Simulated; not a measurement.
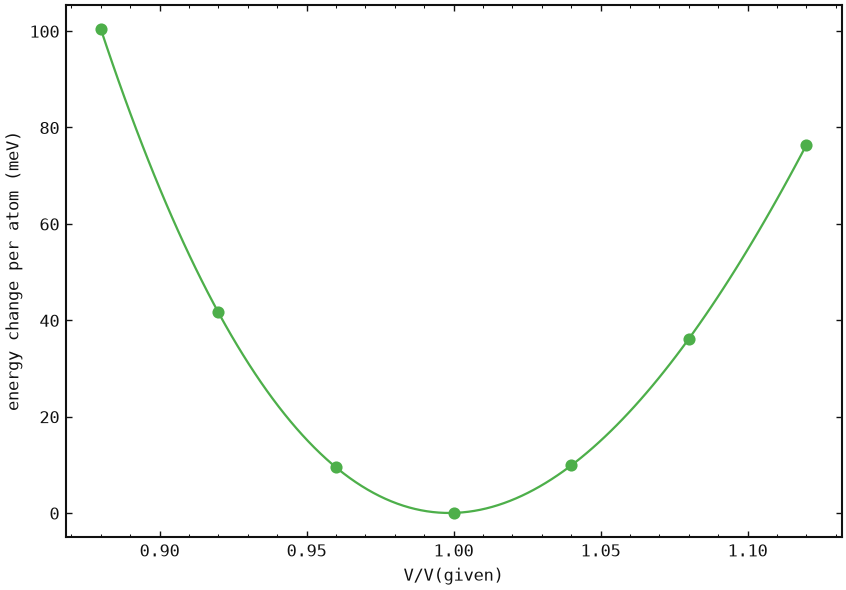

Plotted: energy change per atom against V/V(given) for Ta, space group Fd-3m (No. 227).

Cell as given: a = 4.285 Å, b = 4.285 Å, c = 4.285 Å, α = 60.00°, β = 60.00°, γ = 60.00°; 2 atoms.

Calculation: plane-wave DFT, scalar-relativistic PAW made under PBE with cores redone for the functional, no dispersion; the given relaxed cell is scaled uniformly, energy at zero smearing counts from the unscaled cell, pressure at the given Fermi-Dirac smearing is positive in compression. Level: r2SCAN, no spin polarisation.

- wave cutoff: 500 eV
- smearing width: 0.1 eV
- k mesh: 10×10×10

V(given) is 27.81 Å³/atom.

Question: How stiff is the solid, and where is its volume at rest?

Answer: A third-order Birch–Murnaghan fit gives V0 = 27.77 Å³/atom, B0 = 69.6 GPa and B′ = 3.0.

The computed values:

```tsv
V/V(given)	energy change per atom (meV)
0.88	100
0.92	42
0.96	9
1.00	0
1.04	10
1.08	36
1.12	76
```

Run times: 7 timed runs behind this (r2SCAN equation of state; inputs of 2 atoms) took 6.4 to 10 s of wall time each (median 7.9 s), on one thread of Intel Xeon Platinum 8259CL (Skylake/Cascade Lake). The hosts were shared, and the program was a development build.
